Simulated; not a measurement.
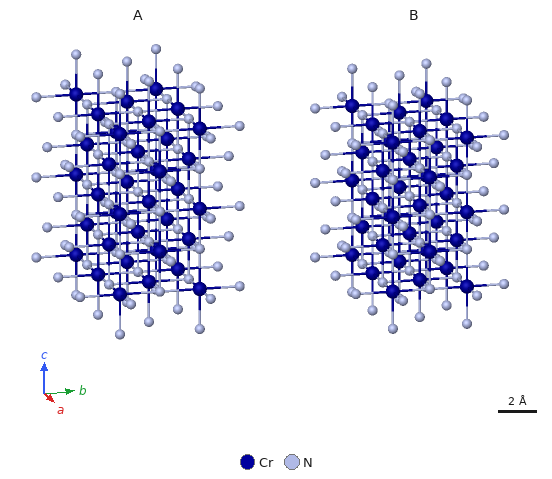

Two geometries of a crystal of CrN (a generated structure, set up in Fm-3m), drawn at one scale. One is the start of a relaxation, the other its converged end. A ball-and-stick model of the conventional cell (4 times the calculation's cell), repeated 2 × 1 × 2 with one cell outlined, seen slightly off an axis. Lengths and directions refer to the drawn axes.

These are results of DFT, PBE, PAW with the program's default frozen-core files, scalar-relativistic, not measurements. Set-up: plane-wave cutoff 420 eV; k-point mesh 13 × 13 × 13; occupations fermi dirac; smearing width 0.08 eV; collinear spin; cell and atoms relaxed; force threshold 0.005 eV/Å; at most 80 steps.

Which geometry has the lower energy?

Answer. Structure B is the relaxed one. Case: cell and atoms relaxed from a first guess. The energy falls by 261 meV per atom in 5 accepted moves (7 points after the start). All forces vanish by symmetry, so only the cell relaxes. The pressure goes from −31.74 to 0.00 GPa. The SCF was repeated twice at an unchanged geometry on a basis and grid sized afresh for the cell, which shifted the energy by 3.3 meV per atom at most. No atom moves by more than 0.005 Å relative to the cell. The volume changes by −19.9 %, with a = b = c 4.465 → 4.146 Å (−7.1 %). Some distances before and after: Cr–N 2.232 → 2.073 Å. The space group stays Fm-3m (No. 225). The run took roughly 29 core-seconds on a shared host.
